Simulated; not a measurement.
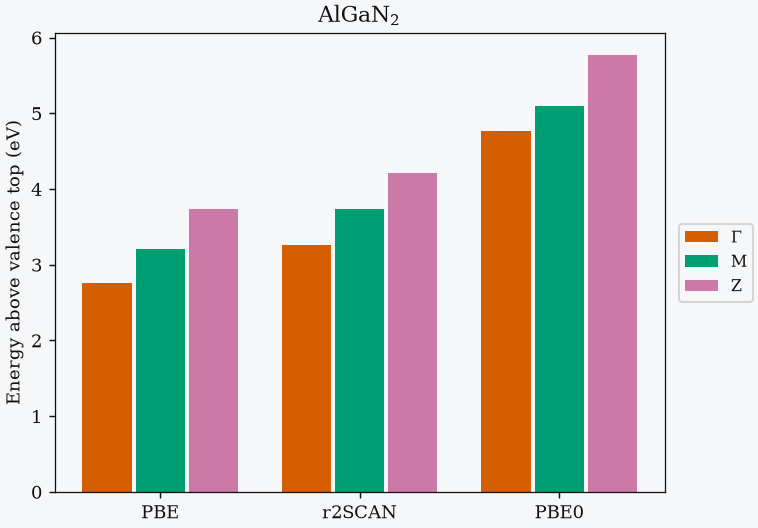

Lowest conduction level at each named k point, counted from the valence-band top at Γ, by several methods on one cell of AlGaN2 (ordered alloy on zincblende lattice), space group P-4m2 (No. 115), 8 atoms in the cell, relaxed with r2SCAN; a = 3.138 Å, c = 8.851 Å (tetragonal axes). All runs are without spin-orbit coupling and carry no moments. The cell is at 5 GPa in PBE.

| method | program | Γ (eV) | M (eV) | Z (eV) |
| --- | --- | --- | --- | --- |
| PBE | unnamed code | 2.76 | 3.21 | 3.74 |
| r2SCAN | unnamed code | 3.26 | 3.73 | 4.21 |
| PBE0 | unnamed code | 4.77 | 5.10 | 5.77 |

One method is left out: HSE06. Predict its row. It was run as: HSE06, built-in PAW set, 6×6×2 k mesh, 420 eV cutoff, fixed occupations.

Answer. HSE06 screens off the long-range part of PBE0's exact exchange, so it lies between PBE and PBE0, here 0.71 eV under PBE0 at Γ. HSE06 gives 4.06 eV at Γ, 4.38 eV at M and 5.04 eV at Z, which is +1.30 eV from PBE at Γ.

Does HSE06 shift these levels rigidly from PBE?

Answer. The shifts are +1.30 eV at Γ, +1.17 eV at M and +1.30 eV at Z, and at points that aren't plotted +1.50 eV (X), +1.54 eV (R) and +1.25 eV (A): over the named points that both runs hold, a spread of 0.37 eV on a mean of 1.34 eV, so one shift describes them only roughly.

How do the methods rank at Γ?

Answer. From low to high: PBE 2.76, r2SCAN 3.26, HSE06 4.06, PBE0 4.77 eV.

Settings. PBE: built-in PAW set, 8×8×4 k mesh, 420 eV cutoff, Fermi-Dirac smearing of 0.02 eV. r2SCAN: built-in PAW set, 8×8×4 k mesh, 500 eV cutoff, fixed occupations. PBE0: built-in PAW set, 6×6×2 k mesh, 420 eV cutoff, fixed occupations.

The cell was built by a generator and needn't be a form met in nature. r2SCAN, HSE06 and PBE0: the PAW data sets were made with another functional. LDA, GGA and most meta-GGA functionals understate gaps.

Wall time of the runs with 8 atoms in the input: PBE band structure, 7.5 s on 2 threads; r2SCAN single point, 11 s on 2 threads; PBE0 single point, 24 s on one NVIDIA H100 GPU, with 2 threads; HSE06 single point, 28 s on one NVIDIA H100 GPU, with 2 threads. They ran on 2 threads of AMD EPYC 7R13 (Zen 3), plus one NVIDIA H100 GPU for 2 of the runs. Each time covers all that its run computed. The hosts were shared with other jobs. The program was a development build.
